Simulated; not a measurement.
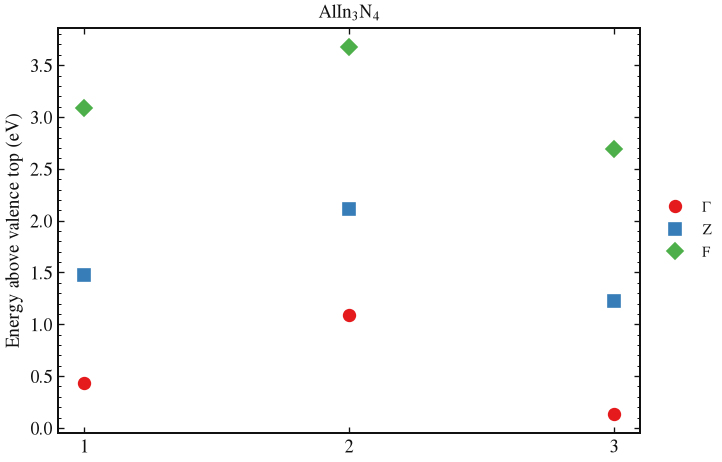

Lowest conduction level at each named k point, counted from the valence-band top at Γ, by several methods on one cell of AlIn$_{3}$N$_{4}$ (ordered alloy on zincblende lattice), space group R3m (No. 160), 8 atoms in the primitive cell, relaxed with r2SCAN; a = 3.418 Å, c = 33.840 Å (hexagonal axes). All runs are without spin-orbit coupling and carry no moments. In reduced coordinates of the cell that was run, Z is (0.5, 0.5, 0.5) and F is (0.5, 0.5, 0). The cell is at 4 GPa in PBE.

**Which column is which method? They are HSE06, r2SCAN and PBE.**

1 is r2SCAN; 2 is HSE06; 3 is PBE.

| method | program | Γ (eV) | Z (eV) | F (eV) |
| --- | --- | --- | --- | --- |
| PBE | unnamed code | 0.13 | 1.22 | 2.69 |
| r2SCAN | unnamed code | 0.43 | 1.48 | 3.09 |
| HSE06 | unnamed code | 1.09 | 2.11 | 3.68 |

**Does HSE06 shift these levels rigidly from PBE?**

The shifts are +0.96 eV at Γ, +0.89 eV at Z and +0.99 eV at F, and at points that aren't plotted +1.03 eV (L), +1.10 eV (B) and +1.11 eV (Q): over the named points that both runs hold, a spread of 0.22 eV on a mean of 1.01 eV, so one shift describes them only roughly.

Settings. PBE: built-in PAW set, 8×8×8 k mesh, 420 eV cutoff, Fermi-Dirac smearing of 0.02 eV. r2SCAN: built-in PAW set, 8×8×8 k mesh, 500 eV cutoff, Fermi-Dirac smearing of 0.02 eV. HSE06: built-in PAW set, 6×6×6 k mesh, 420 eV cutoff, Fermi-Dirac smearing of 0.02 eV.

The cell was built by a generator and needn't be a form met in nature. LDA, GGA and most meta-GGA functionals understate gaps. r2SCAN and HSE06: the PAW data sets were made with another functional. HSE06: the k mesh is thin for exact exchange. In reduced coordinates of the cell that was run, L is (0.5, 0, 0), B is (0.828, 0.5, 0.172) and Q is (0.664, 0.336, 0).

Wall times with 8 atoms in the input: PBE band structure, 5.1 s; r2SCAN single point, 12 s; HSE06 single point, 3.9 min. They ran on 4 threads of Intel Xeon 6975P-C (Granite Rapids). Launch command: `dft run input.yaml --threads 4 --pin off --max-ram 6451MiB --backend cpu --events-out ev --progress --plain --runs-dir out`. This isn't a like-for-like benchmark. The hosts were shared, and the program was a development build.
